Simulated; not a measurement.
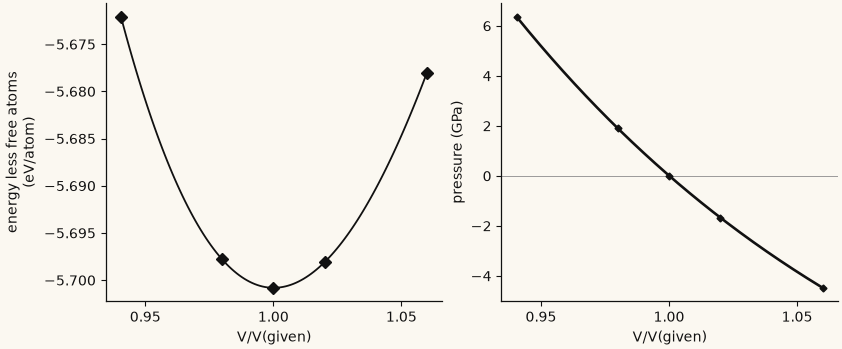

Method: periodic Kohn-Sham DFT of a crystal at fixed atoms, scaled to the stated factor times the given cell; pressure positive in compression, energy less spherical unpolarised free atoms. Level: PBE.

```json
{"setting": "method", "value": "all-electron LAPW"}
{"setting": "relativity", "value": "scalar"}
{"setting": "k mesh", "value": "11×11×11"}
{"setting": "occupations", "value": "Fermi–Dirac"}
{"setting": "smearing width", "value": "0.08 eV"}
{"setting": "basis error target", "value": "0.25 (meV/atom)"}
{"setting": "nucleus", "value": "Gaussian"}
```

Starting cell:
```yaml
crystal:
  lattice:
    - [0.00000, 2.95219, 2.95219]
    - [2.95219, 0.00000, 2.95219]
    - [2.95219, 2.95219, 0.00000]
  atoms:
    - { symbol: Rh, position: [0.00000, 0.00000, 0.00000] }
    - { symbol: Sb, position: [0.25000, 0.25000, 0.25000] }
```

Energy less free atoms and pressure against V/V(given) for SbRh, space group F-43m (No. 216) (cell built by us, not taken from a database).

V(given) is 25.73 Å³/atom.

A third-order Birch–Murnaghan fit gives V0 = 25.73 Å³/atom, B0 = 89 GPa and B′ = 5.0. The energy less free atoms is −5.6721 eV/atom at V/V(given) 0.941 and −5.6780 eV/atom at 1.060; the lowest computed point is at V/V(given) 1.000 (−5.7008 eV/atom). The pressure falls from 6.4 GPa at V/V(given) 0.941 to −4.5 GPa at 1.060, and changes sign near 1.000.

Keep in mind: no spin-orbit coupling on heavy atoms.

One of the inputs:
```
crystal:
  lattice:
    - [0.0, 2.9521949099, 2.9521949099]
    - [2.9521949099, 0.0, 2.9521949099]
    - [2.9521949099, 2.9521949099, 0.0]
  atoms:
    - { symbol: Rh, position: [0.0, 0.0, 0.0] }
    - { symbol: Sb, position: [0.25, 0.25, 0.25] }
kpoints:
  mp_grid: { grid: [11, 11, 11] }
  band_path:
    path:
      - [0.0, 0.0, 0.0]
      - [-0.5, -0.5, 0.0]
      - [-0.375, -0.375, 0.25]
      - [-0.375, 0.0, 0.375]
      - [0.0, 0.0, 0.0]
      - [0.0, 0.0, 0.5]
      - [-0.5, -0.25, 0.25]
      - [-0.5, -0.5, 0.0]
    npoints: 8
scf:
  occupations: { method: fermi_dirac, width: 0.08 }
hamiltonian:
  xc: pbe
  pseudopotentials: { kind: all_electron, lapw: { basis_error: 0.00025 } }
output:
  forces: true
  stress: true
  eigenvalues: true
  fatbands: true
  populations: true
  dos: { projected: true, de: 0.2, e_range: [-14, 8] }
```

Command:
```bash
dft run input.yaml --threads 1 --pin off --max-ram 2048MiB --backend cpu --events-out ev --progress --plain --runs-dir out
```

Time and hardware: 5 timed runs behind this (inputs of 2 atoms) took 16 to 24 s of wall time each (median 18 s), on one thread (processor not recorded). The program was a development build.
